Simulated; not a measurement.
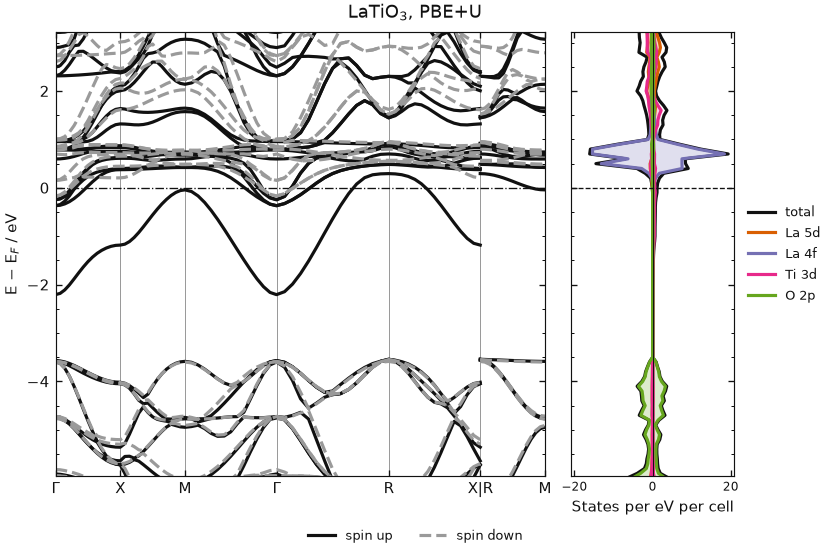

Band structure and density of states. Energies are counted from the Fermi level. The partial curves are projected on Löwdin-orthogonalised atomic shells. Spin-down states are drawn negative.

Q: Which Bravais lattice do the labels of the path belong to?

A: A simple cubic lattice: the path Γ–X–M–Γ–R–X|R–M runs through the special points of its Brillouin zone.

This input was run:

```
crystal:
  lattice:
    - [3.994370198, 0.0, 0.0]
    - [0.0, 3.994370198, 0.0]
    - [0.0, 0.0, 3.994370198]
  atoms:
    - { symbol: La, position: [0.0, 0.0, 0.0] }
    - { symbol: Ti, position: [0.5, 0.5, 0.5], spin: 0.66 }
    - { symbol: O, position: [0.0, 0.5, 0.5] }
    - { symbol: O, position: [0.5, 0.5, 0.0] }
    - { symbol: O, position: [0.5, 0.0, 0.5] }
basis:
  ecutwfc: 420
  ecutrho_ratio: 4
kpoints:
  mp_grid: { grid: [6, 6, 6] }
  band_path:
    path:
      - [[0.0, 0.0, 0.0], [0.0, 0.5, 0.0], [0.5, 0.5, 0.0], [0.0, 0.0, 0.0], [0.5, 0.5, 0.5], [0.0, 0.5, 0.0]]
      - [[0.5, 0.5, 0.5], [0.5, 0.5, 0.0]]
    npoints: 14
hamiltonian:
  xc: pbe
  hubbard: { sites: [{ species: Ti, l: d, u_eff: 3.0 }] }
scf:
  occupations: { method: gaussian, width: 0.05 }
  lower_state_search: "off"
  n_extra_bands: 18
output:
  forces: true
  stress: true
  eigenvalues: true
  populations: true
  hubbard: { sites: [{ species: La, l: f }, { species: Ti, l: d }] }
  dos: { projected: true, de: 0.02, nscf_kmesh: { grid: [9, 9, 9] } }
  bader: true
  write_density: true
  write_potential: true
  elf: true
  volumetric_format: npy
magnetization:
  spin_polarized: true
checkpoint:
  read: start.run
  write: ck
  compress: false
  write_wavefunctions: false
  write_every: 100000
```

Command:
```bash
dft run input.yaml --threads 4 --pin off --max-ram 8192MiB --backend cpu --events-out ev --progress --plain --runs-dir out
```

Q: Is there a gap at the Fermi level?

A: A metal: 5 spin-up and 2 spin-down bands cross the Fermi level along this path.

Timing: a run of the calculation behind this (5 atoms in its input, 2 SCF iterations) took 60 s of wall time on 4 threads of AMD EPYC (Zen 3), with a peak memory of 1 GiB. The host was shared, so the time is rough. The program was a development build.
